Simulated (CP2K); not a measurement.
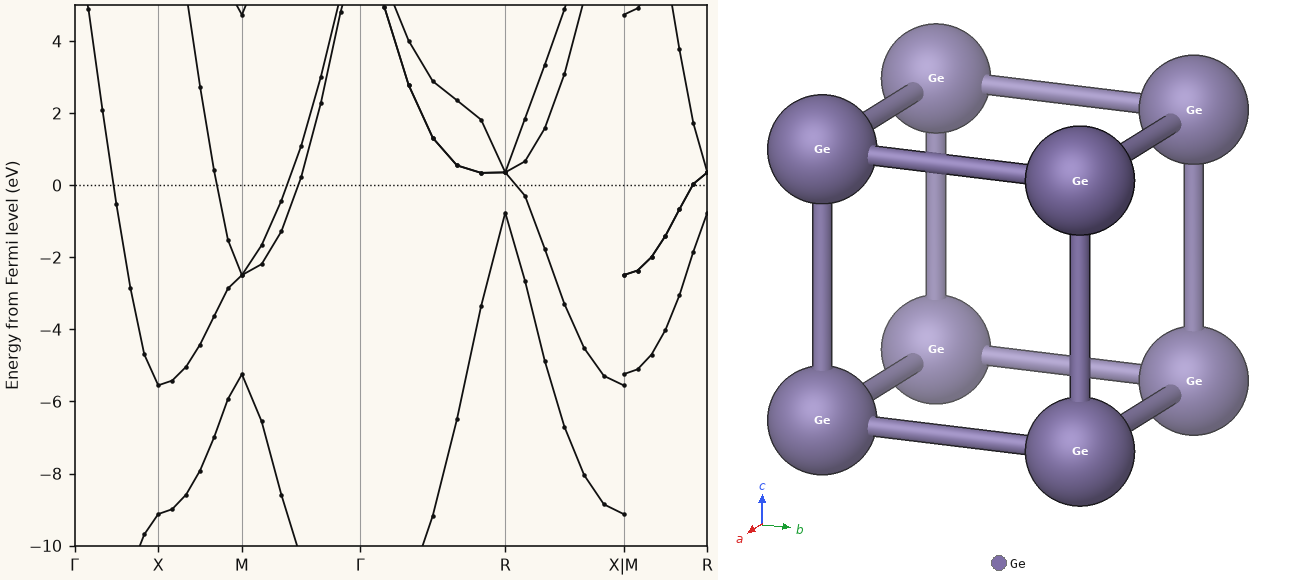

Band structure, beside the structure. Energies are counted from the Fermi level. The path has few k points, so lines between them are rough.

The CP2K input:

```
&GLOBAL
  PROJECT ge_bands
  RUN_TYPE ENERGY_FORCE
  PRINT_LEVEL LOW
&END GLOBAL
&FORCE_EVAL
  METHOD QS
  STRESS_TENSOR ANALYTICAL
  &DFT
    BASIS_SET_FILE_NAME BASIS_MOLOPT_UZH
    POTENTIAL_FILE_NAME GTH_POTENTIALS
    &MGRID
      CUTOFF 450
      REL_CUTOFF 60
      NGRIDS 5
    &END MGRID
    &QS
      METHOD GPW
      EPS_DEFAULT 1.0E-10
    &END QS
    &KPOINTS
      SCHEME MONKHORST-PACK 10 10 10
      GAMMA_CENTERED T
      SYMMETRY T
      SYMMETRY_BACKEND SPGLIB
    &END KPOINTS
    &SCF
      SCF_GUESS ATOMIC
      EPS_SCF 1.0E-6
      MAX_SCF 100
      ADDED_MOS 8
      CHOLESKY OFF
      EPS_EIGVAL 1.0E-7
      &DIAGONALIZATION ON
        ALGORITHM STANDARD
      &END DIAGONALIZATION
      &MIXING ON
        METHOD BROYDEN_MIXING
        ALPHA 0.4
        BETA 1.5
        NBUFFER 8
      &END MIXING
      &SMEAR ON
        METHOD FERMI_DIRAC
        ELECTRONIC_TEMPERATURE 580.23
      &END SMEAR
    &END SCF
    &XC
      &XC_FUNCTIONAL
        &LDA_X
        &END LDA_X
        &LDA_C_PW
        &END LDA_C_PW
      &END XC_FUNCTIONAL
    &END XC
    &PRINT
      &KPOINTS ON
      &END KPOINTS
      &MULLIKEN ON
      &END MULLIKEN
      &MO ON
        ENERGIES T
        OCCUPATION_NUMBERS T
        &EACH
          QS_SCF 0
        &END EACH
        ADD_LAST NUMERIC
      &END MO
      &LOWDIN ON
      &END LOWDIN
      &HIRSHFELD ON
        SHAPE_FUNCTION DENSITY
      &END HIRSHFELD
      &BAND_STRUCTURE
        FILE_NAME bands.bs
        ADDED_MOS 4
        &KPOINT_SET
          UNITS B_VECTOR
          NPOINTS 6
          SPECIAL_POINT GAMMA 0.00000000 0.00000000 0.00000000
          SPECIAL_POINT X 0.00000000 0.50000000 0.00000000
          SPECIAL_POINT M 0.50000000 0.50000000 0.00000000
          SPECIAL_POINT GAMMA 0.00000000 0.00000000 0.00000000
          SPECIAL_POINT R 0.50000000 0.50000000 0.50000000
          SPECIAL_POINT X 0.00000000 0.50000000 0.00000000
        &END KPOINT_SET
        &KPOINT_SET
          UNITS B_VECTOR
          NPOINTS 6
          SPECIAL_POINT M 0.50000000 0.50000000 0.00000000
          SPECIAL_POINT R 0.50000000 0.50000000 0.50000000
        &END KPOINT_SET
      &END BAND_STRUCTURE
    &END PRINT
  &END DFT
  &SUBSYS
    &CELL
      A 2.7104700000 0.0000000000 0.0000000000
      B 0.0000000000 2.7104700000 0.0000000000
      C 0.0000000000 0.0000000000 2.7104700000
      PERIODIC XYZ
    &END CELL
    &COORD
      Ge  0.0000000000 0.0000000000 0.0000000000
    &END COORD
    &KIND Ge
      BASIS_SET TZVP-MOLOPT-PBE-GTH-q4
      POTENTIAL GTH-PADE-q4
    &END KIND
    &PRINT
      &ATOMIC_COORDINATES ON
      &END ATOMIC_COORDINATES
      &CELL ON
      &END CELL
      &SYMMETRY ON
      &END SYMMETRY
    &END PRINT
  &END SUBSYS
  &PRINT
    &FORCES ON
    &END FORCES
    &STRESS_TENSOR ON
    &END STRESS_TENSOR
  &END PRINT
&END FORCE_EVAL
```

System: simple cubic Ge, space group Pm-3m (No. 221), 1 atom in the cell.

CP2K 2026.2; LDA, GTH_POTENTIALS Ge GTH-PADE-q4; TZVP-MOLOPT-PBE-GTH basis, no spin polarisation, no spin-orbit coupling, 10×10×10 k mesh, Fermi-Dirac smearing of 0.05 eV.

### Does this material conduct, going by its bands?

A metal: bands cross the Fermi level along this path.

The basis of atomic orbitals isn't converged, which shifts gaps and empty levels. The cell is at −6 GPa in this functional and basis. The cell was built by a generator and needn't be a form met in nature. Bands are joined in order of energy, so crossings between the computed points show as kinks or gaps.

Time and hardware: the LDA band structure behind this took 9.8 s of wall time on one thread of Arm Neoverse V1. Launch command: `OMP_NUM_THREADS=1 cp2k.psmp -i ge_bands.inp -o ge_bands.out`. The host was shared with other jobs.
